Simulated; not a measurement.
## Run report: Al, nudged elastic band (part 1 of 3)

System: Al (defect cell, 31 atoms in the cell).
Method: DFT PBE, scalar-relativistic, plane waves, PAW, PAW set soft_1, no spin polarisation.

One setting was made poor on purpose. It belongs to a series of runs on one base structure; here: band between the two ends.

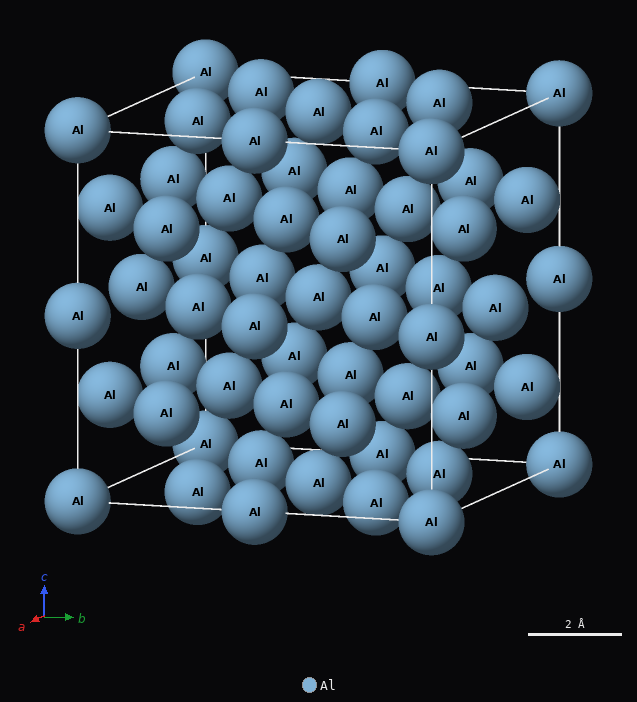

Figure 1. The input geometry (spheres-only view of the cell of the calculation, seen slightly off an axis).

## Key numbers

- outcome: converged
- highest image above the start: 0.670 eV
- highest image above the end: 0.668 eV
- electrons treated: 93
- hardware: 4 threads of Arm Neoverse V2, 24 GiB of memory available, shared host
- wall time: 15 min (CPU time 44 min)
- peak memory: 2.7 GiB

## Remarks

A deliberately poor setting: long steps. Whether the highest image is a saddle point, and of what order, was not checked.

## Input file
```yaml
crystal:
  lattice:
    - [8.1, 0.0, 0.0]
    - [0.0, 8.1, 0.0]
    - [0.0, 0.0, 8.1]
  atoms:
    - { symbol: Al, position: [0.74848403, 0.24754354, -0.00070315] }
    - { symbol: Al, position: [0.74868274, -0.00023016, 0.24726802] }
    - { symbol: Al, position: [0.00077622, -0.00035266, -0.00061763] }
    - { symbol: Al, position: [0.25272419, 0.24758994, -0.00062431] }
    - { symbol: Al, position: [0.50062969, 0.49962089, -0.00053015] }
    - { symbol: Al, position: [0.74873062, 0.75186136, -0.00067516] }
    - { symbol: Al, position: [0.25283644, -0.00040364, 0.24733917] }
    - { symbol: Al, position: [0.50059952, 0.2475032, 0.24725465] }
    - { symbol: Al, position: [0.75165316, 0.4996509, 0.25024146] }
    - { symbol: Al, position: [0.50058538, -0.00044948, 0.4993603] }
    - { symbol: Al, position: [0.75145123, 0.25063666, 0.49942929] }
    - { symbol: Al, position: [0.74854288, -0.00037625, 0.75142389] }
    - { symbol: Al, position: [0.00060264, 0.49971812, -0.00053498] }
    - { symbol: Al, position: [0.25288155, 0.75169004, -0.00058075] }
    - { symbol: Al, position: [0.0006476, 0.25054759, 0.25027029] }
    - { symbol: Al, position: [0.24973893, 0.49966204, 0.25043574] }
    - { symbol: Al, position: [0.50089218, 0.75175926, 0.24727281] }
    - { symbol: Al, position: [0.00059166, -0.00040051, 0.4994124] }
    - { symbol: Al, position: [0.24967316, 0.25045735, 0.49951207] }
    - { symbol: Al, position: [0.5005876, 0.49960597, 0.49947031] }
    - { symbol: Al, position: [0.75162041, 0.74868254, 0.49938452] }
    - { symbol: Al, position: [0.25266464, -0.00027557, 0.75150409] }
    - { symbol: Al, position: [0.50055863, 0.24743272, 0.75154609] }
    - { symbol: Al, position: [0.75144119, 0.4997079, 0.74846529] }
    - { symbol: Al, position: [0.00075106, 0.74879358, 0.25033503] }
    - { symbol: Al, position: [0.00060837, 0.49967507, 0.49940233] }
    - { symbol: Al, position: [0.24988217, 0.74870659, 0.49953388] }
    - { symbol: Al, position: [0.0004288, 0.25049591, 0.74849303] }
    - { symbol: Al, position: [0.24971889, 0.49954569, 0.74860342] }
    - { symbol: Al, position: [0.50077167, 0.75175599, 0.75157236] }
    - { symbol: Al, position: [0.00067555, 0.74876233, 0.74848938] }
basis:
  ecutwfc: 420.0
kpoints:
  mp_grid: { grid: [3, 3, 3] }
hamiltonian:
  xc: pbe
  pseudopotentials: { kind: paw, paw: { folder: soft_1 } }
scf:
  occupations: { method: gaussian, width: 0.15 }
  lower_state_search: "off"
  max_iter: 51
neb:
  images: 3
  f_tol: 0.05
  max_iterations: 50
  order_check: false
  max_displacement: 1.0
  optimiser: fire
  final_atoms:
    - { symbol: Al, position: [0.75, 0.25, 0.0] }
    - { symbol: Al, position: [0.75, -0.00133384, 0.25133384] }
    - { symbol: Al, position: [0.00269464, 0.00269464, 0.0] }
    - { symbol: Al, position: [0.49730536, 0.00269464, 0.0] }
    - { symbol: Al, position: [0.49730536, 0.49730536, 0.0] }
    - { symbol: Al, position: [0.75, 0.75, 0.0] }
    - { symbol: Al, position: [0.25, 0.00269464, 0.24730536] }
    - { symbol: Al, position: [0.49730536, 0.25, 0.24730536] }
    - { symbol: Al, position: [0.75, 0.50133384, 0.25133384] }
    - { symbol: Al, position: [0.50133384, -0.00133384, 0.5] }
    - { symbol: Al, position: [0.75, 0.25, 0.5] }
    - { symbol: Al, position: [0.75, -0.00133384, 0.74866616] }
    - { symbol: Al, position: [0.00269464, 0.49730536, 0.0] }
    - { symbol: Al, position: [0.25, 0.75, 0.0] }
    - { symbol: Al, position: [0.00269464, 0.25, 0.24730536] }
    - { symbol: Al, position: [0.25, 0.49730536, 0.24730536] }
    - { symbol: Al, position: [0.50133384, 0.75, 0.25133384] }
    - { symbol: Al, position: [-0.00133384, -0.00133384, 0.5] }
    - { symbol: Al, position: [0.25, 0.25, 0.5] }
    - { symbol: Al, position: [0.50133384, 0.50133384, 0.5] }
    - { symbol: Al, position: [0.75, 0.75, 0.5] }
    - { symbol: Al, position: [0.25, 0.00269464, 0.75269464] }
    - { symbol: Al, position: [0.49730536, 0.25, 0.75269464] }
    - { symbol: Al, position: [0.75, 0.50133384, 0.74866616] }
    - { symbol: Al, position: [-0.00133384, 0.75, 0.25133384] }
    - { symbol: Al, position: [-0.00133384, 0.50133384, 0.5] }
    - { symbol: Al, position: [0.25, 0.75, 0.5] }
    - { symbol: Al, position: [0.00269464, 0.25, 0.75269464] }
    - { symbol: Al, position: [0.25, 0.49730536, 0.75269464] }
    - { symbol: Al, position: [0.50133384, 0.75, 0.74866616] }
    - { symbol: Al, position: [-0.00133384, 0.75, 0.74866616] }
```

Launched with:
```bash
dft run input.yaml --threads 4 --pin off --max-ram 10240MiB --backend cpu --events-out ev --progress --plain --runs-dir out
```

## Output
```
Warning: neb: disabling space-group detection — the band's intermediate images generally break the endpoint symmetry, so no spatial operation reduces the k-mesh or symmetrises the density, except that a semilocal band can use its path's symmetry ahead of convergence; time reversal is kept, so that k and −k are solved as one point where they differ and the mesh holds both, and exact exchange and, on two spinor components, a DFT+U term hold to it where the run has them: on two components no moment then forms, and a state that bears one, which a typed moment (crystal.atoms[].spin; refused beside efield: under a hybrid functional) reaches, can lie lower, under hf by electronvolts; crystal.symmetry.detect: false (a key that needs symmetry detection or time reversal refuses this as the deck is read) with time_reversal: false beside it drops time reversal too
Engine: dft, aarch64-unknown-linux-gnu
Pseudopotentials: kind: paw
Pseudopotential: Al, paw, valence charge 3, recommended cutoff 420 eV (normal), [file]
Functional definition: PBE
  parameter kappa = 0.804
  parameter beta = 0.06672455060314922
  exchange = pbe_x(kappa = kappa, mu = beta*pi^2/3)
  correlation = pbe_c(beta = beta)
parallel-image band execution: 3 concurrent image workers
NEB image 0
Crystal: 31 atoms, lattice volume = 531.441 Å³
Basis set: ecut = 420 eV, 10395 PW (Γ), exchange–correlation on 120×120×120 points (8 copies of the dense FFT grid, shifted against one another)
Bands: 78, of which v1, the nominal top of the filled ones, is band 47 counted from 1 (46 counted from 0)
Symmetry: 1 space group operations
k-points: 14 of 27 (time reversal used)
Non-local potential: Al, projectors of the file, l = 0: 2, l = 1: 2, l = 2: 1
PAW form: soft (Blöchl's): semilocal exchange-correlation on the pseudo side does not see the compensation charge
PAW one-centre angular grid: Al, 110 points (default); XC on 64 Gauss nodes
Initial density: superposition of atomic densities (chi_scale 0.1, normalization cell)
Initial wavefunctions: pseudopotential atomic-orbital guess
Functional: x = pbe(κ = 0.804, μ = 0.2195149727645171), c = pbe(β = 0.06672455060314922)
SCF iter   1: F=—  HF=-16663.671871 eV  |F-HF|=—  |Δ(HF+E_count)|=         —  Δρ=2.24e-2  dr2=3.93e0  ethr=3.10e-3  ⟨swp⟩=8.9  Hψ=5852  notcnv=0  defer=2
preconditioner: auto → Kerker (q_TF=auto, 2.040 Å⁻¹)  [metal: Δε(μ)=0.086 eV  Ē_g=6.677 eV  σ=0.150 eV  W_gap=0.30  n_scr=80 (ndim 8)  ℏωp=15.5 eV  f_vac=0.000  D(μ)=9.26/eV (n_scr^D=56)]
SCF iter   2: F=—  HF=-16663.131085 eV  |F-HF|=—  |Δ(HF+E_count)|=   5.41e-1  Δρ=1.48e-2  dr2=1.65e0  ethr=3.10e-3  ⟨swp⟩=1.0  Hψ=1260  notcnv=0  defer=2
SCF iter   3: F=—  HF=-16662.480702 eV  |F-HF|=—  |Δ(HF+E_count)|=   6.50e-1  Δρ=9.96e-4  dr2=1.01e-2  ethr=1.77e-3  ⟨swp⟩=2.7  Hψ=1202  notcnv=0  defer=10
SCF iter   4: F=—  HF=-16662.479167 eV  |F-HF|=—  |Δ(HF+E_count)|=   1.53e-3  Δρ=3.45e-4  dr2=1.80e-3  ethr=1.09e-5  ⟨swp⟩=2.8  Hψ=1472  notcnv=0  defer=10
SCF iter   5: F=—  HF=-16662.479477 eV  |F-HF|=—  |Δ(HF+E_count)|=   3.10e-4  Δρ=1.35e-4  dr2=2.75e-4  ethr=1.94e-6  ⟨swp⟩=2.0  Hψ=1021  notcnv=0  defer=10
SCF iter   6: F=—  HF=-16662.479555 eV  |F-HF|=—  |Δ(HF+E_count)|=   7.76e-5  Δρ=1.71e-5  dr2=4.48e-6  ethr=2.96e-7  ⟨swp⟩=2.1  Hψ=1321  notcnv=0  defer=10
SCF iter   7: F=—  HF=-16662.479235 eV  |F-HF|=—  |Δ(HF+E_count)|=   3.20e-4  Δρ=2.83e-6  dr2=7.65e-8  ethr=1.08e-10  ⟨swp⟩=3.4  Hψ=4221  notcnv=0
SCF iter   8: F=-16662.479235 eV  HF=-16662.479235 eV  |F-HF|=1.77e-9  |Δ(HF+E_count)|=   9.72e-9  Δρ=7.05e-7  dr2=2.56e-9  ethr=8.22e-11  ⟨swp⟩=2.0  Hψ=2907  notcnv=0
SCF 1 converged in 8 iterations: F = -16662.479235 eV  dr2 = 2.56e-9
  greatest PAW one-centre occupation: 0.452 electrons in one spin orbital (limit 2), on the Al atom at site 22 (counted from 0), in its partial waves of l = 0
NSCF: frozen V_eff on 14 k-points
NEB image 4
SCF iter   1: F=—  HF=-16663.658304 eV  |F-HF|=—  |Δ(HF+E_count)|=         —  Δρ=2.24e-2  dr2=3.90e0  ethr=3.10e-3  ⟨swp⟩=8.9  Hψ=5708  notcnv=0  defer=3
preconditioner: auto → Kerker (q_TF=auto, 2.040 Å⁻¹)  [metal: Δε(μ)=0.076 eV  Ē_g=6.677 eV  σ=0.150 eV  W_gap=0.27  n_scr=80 (ndim 8)  ℏωp=15.5 eV  f_vac=0.000  D(μ)=9.43/eV (n_scr^D=56)]
SCF iter   2: F=—  HF=-16663.123807 eV  |F-HF|=—  |Δ(HF+E_count)|=   5.34e-1  Δρ=1.48e-2  dr2=1.63e0  ethr=3.10e-3  ⟨swp⟩=1.0  Hψ=1260  notcnv=0  defer=3
SCF iter   3: F=—  HF=-16662.478016 eV  |F-HF|=—  |Δ(HF+E_count)|=   6.46e-1  Δρ=9.88e-4  dr2=1.00e-2  ethr=1.75e-3  ⟨swp⟩=2.7  Hψ=1188  notcnv=0  defer=17
SCF iter   4: F=—  HF=-16662.476457 eV  |F-HF|=—  |Δ(HF+E_count)|=   1.56e-3  Δρ=3.40e-4  dr2=1.72e-3  ethr=1.08e-5  ⟨swp⟩=2.4  Hψ=1422  notcnv=0  defer=17
SCF iter   5: F=—  HF=-16662.476757 eV  |F-HF|=—  |Δ(HF+E_count)|=   3.00e-4  Δρ=1.33e-4  dr2=2.66e-4  ethr=1.85e-6  ⟨swp⟩=2.0  Hψ=1023  notcnv=0  defer=17
SCF iter   6: F=—  HF=-16662.476834 eV  |F-HF|=—  |Δ(HF+E_count)|=   7.73e-5  Δρ=1.68e-5  dr2=4.17e-6  ethr=2.86e-7  ⟨swp⟩=2.1  Hψ=1324  notcnv=0  defer=17
SCF iter   7: F=—  HF=-16662.476519 eV  |F-HF|=—  |Δ(HF+E_count)|=   3.15e-4  Δρ=2.85e-6  dr2=7.81e-8  ethr=1.08e-10  ⟨swp⟩=3.2  Hψ=4215  notcnv=0
SCF iter   8: F=-16662.476519 eV  HF=-16662.476519 eV  |F-HF|=1.74e-9  |Δ(HF+E_count)|=   9.84e-9  Δρ=6.95e-7  dr2=2.50e-9  ethr=8.40e-11  ⟨swp⟩=2.0  Hψ=2908  notcnv=0
SCF 2 converged in 8 iterations: F = -16662.476519 eV  dr2 = 2.50e-9
  greatest PAW one-centre occupation: 0.452 electrons in one spin orbital (limit 2), on the Al atom at site 15 (counted from 0), in its partial waves of l = 0
NSCF: frozen V_eff on 14 k-points
NEB end point (image 0): max|allowed force component| = 4.853e-3 eV/Å (the criterion of neb.relax_end_points is 1.000e-2)
NEB end point (image 4): max|allowed force component| = 2.902e-2 eV/Å (the criterion of neb.relax_end_points is 1.000e-2)
NEB image 1
SCF iter   1: F=—  HF=-16663.089667 eV  |F-HF|=—  |Δ(HF+E_count)|=         —  Δρ=2.27e-2  dr2=3.68e0  ethr=3.10e-3  ⟨swp⟩=8.0  Hψ=5644  notcnv=0
preconditioner: auto → Kerker (q_TF=auto, 2.040 Å⁻¹)  [metal: Δε(μ)=0.020 eV  Ē_g=6.661 eV  σ=0.150 eV  W_gap=0.07  n_scr=80 (ndim 8)  ℏωp=15.5 eV  f_vac=0.000  D(μ)=10.62/eV (n_scr^D=80)]
SCF iter   2: F=—  HF=-16662.549066 eV  |F-HF|=—  |Δ(HF+E_count)|=   5.41e-1  Δρ=1.50e-2  dr2=1.55e0  ethr=3.10e-3  ⟨swp⟩=1.0  Hψ=1260  notcnv=0
SCF iter   3: F=—  HF=-16661.907199 eV  |F-HF|=—  |Δ(HF+E_count)|=   6.42e-1  Δρ=9.13e-4  dr2=8.20e-3  ethr=1.67e-3  ⟨swp⟩=2.7  Hψ=1294  notcnv=0  defer=15
SCF iter   4: F=—  HF=-16661.905136 eV  |F-HF|=—  |Δ(HF+E_count)|=   2.06e-3  Δρ=2.89e-4  dr2=1.11e-3  ethr=8.82e-6  ⟨swp⟩=2.5  Hψ=1512  notcnv=0  defer=15
SCF iter   5: F=—  HF=-16661.905254 eV  |F-HF|=—  |Δ(HF+E_count)|=   1.18e-4  Δρ=1.07e-4  dr2=1.59e-4  ethr=1.19e-6  ⟨swp⟩=2.6  Hψ=1222  notcnv=0  defer=15
SCF iter   6: F=—  HF=-16661.905290 eV  |F-HF|=—  |Δ(HF+E_count)|=   3.68e-5  Δρ=1.47e-5  dr2=3.46e-6  ethr=1.71e-7  ⟨swp⟩=2.1  Hψ=1316  notcnv=0  defer=15
SCF iter   7: F=—  HF=-16661.904966 eV  |F-HF|=—  |Δ(HF+E_count)|=   3.25e-4  Δρ=2.70e-6  dr2=5.48e-8  ethr=1.08e-10  ⟨swp⟩=3.1  Hψ=4191  notcnv=0
SCF iter   8: F=-16661.904966 eV  HF=-16661.904966 eV  |F-HF|=2.44e-10  |Δ(HF+E_count)|=   2.22e-9  Δρ=5.70e-7  dr2=1.81e-9  ethr=5.89e-11  ⟨swp⟩=2.0  Hψ=2738  notcnv=0
[...]
  greatest PAW one-centre occupation: 0.474 electrons in one spin orbital (limit 2), on the Al atom at site 3 (counted from 0), in its partial waves of l = 0
NEB image 2
preconditioner: auto → Kerker (q_TF=auto, 2.040 Å⁻¹)  [metal: Δε(μ)=0.016 eV  Ē_g=6.658 eV  σ=0.150 eV  W_gap=0.06  n_scr=80 (ndim 8)  ℏωp=15.5 eV  f_vac=0.000  D(μ)=14.09/eV (n_scr^D=80)]
  greatest PAW one-centre occupation: 0.494 electrons in one spin orbital (limit 2), on the Al atom at site 3 (counted from 0), in its partial waves of l = 0
NEB image 3
preconditioner: auto → Kerker (q_TF=auto, 2.040 Å⁻¹)  [metal: Δε(μ)=0.021 eV  Ē_g=6.660 eV  σ=0.150 eV  W_gap=0.08  n_scr=80 (ndim 8)  ℏωp=15.5 eV  f_vac=0.000  D(μ)=10.88/eV (n_scr^D=80)]
  greatest PAW one-centre occupation: 0.475 electrons in one spin orbital (limit 2), on the Al atom at site 3 (counted from 0), in its partial waves of l = 0
NEB iter   1: max|band force component| = 1.126e0 eV/Å  barrier→ = 1.1567 eV  barrier← = 1.1540 eV  Δτ_max = 0.0195 Å  (39 SCF iters)
NEB image 1
Initial density: handed on by an earlier stage of this run
Initial wavefunctions: those handed on with the density
preconditioner: auto → Kerker (q_TF=auto, 2.040 Å⁻¹)  [metal: Δε(μ)=0.016 eV  Ē_g=6.647 eV  σ=0.150 eV  W_gap=0.06  n_scr=80 (ndim 8)  ℏωp=15.5 eV  f_vac=0.000  D(μ)=11.36/eV (n_scr^D=80)]
  greatest PAW one-centre occupation: 0.473 electrons in one spin orbital (limit 2), on the Al atom at site 3 (counted from 0), in its partial waves of l = 0
```
